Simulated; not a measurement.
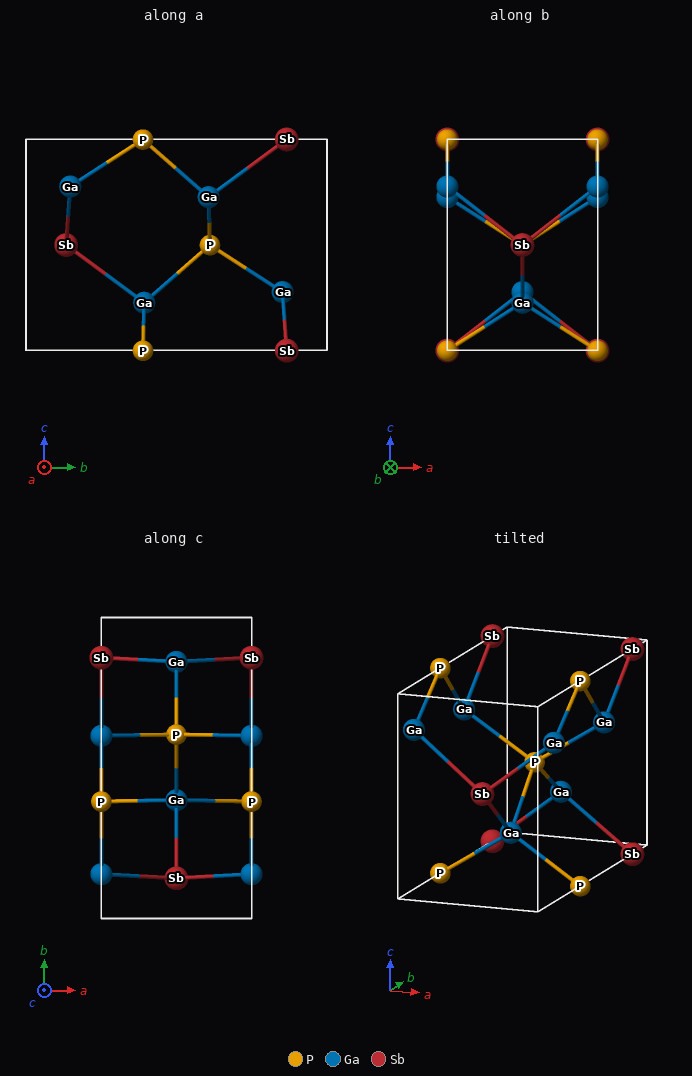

Crystal structure, ball-and-stick style, seen along the a axis, along the b axis, along the c axis and slightly off an axis. One conventional unit cell is outlined, and atoms on its boundary appear in each equivalent place.

Lattice parameters: a = 4.095 Å, b = 8.208 Å, c = 5.758 Å, α = 90.00°, β = 90.00°, γ = 90.00°.

### Convert the drawing into a table of Wyckoff sites, with free fractional coordinates to two decimals.

Space group Pmn2_1 (No. 31).
| atom | site | x | y | z |
| --- | --- | --- | --- | --- |
| P | 2a | 0.00 | 0.39 | 0.00 |
| Ga | 2a | 0.50 | 0.39 | 0.23 |
| Sb | 2a | 0.00 | 0.87 | 0.00 |
| Ga | 2a | 0.50 | 0.85 | 0.28 |

Origin of the cell: a structure type filled with these elements by a generator (whether the compound takes this form wasn't checked). Earlier steps of the study may have refined or changed the cell and positions. It went into a calculation with the program.
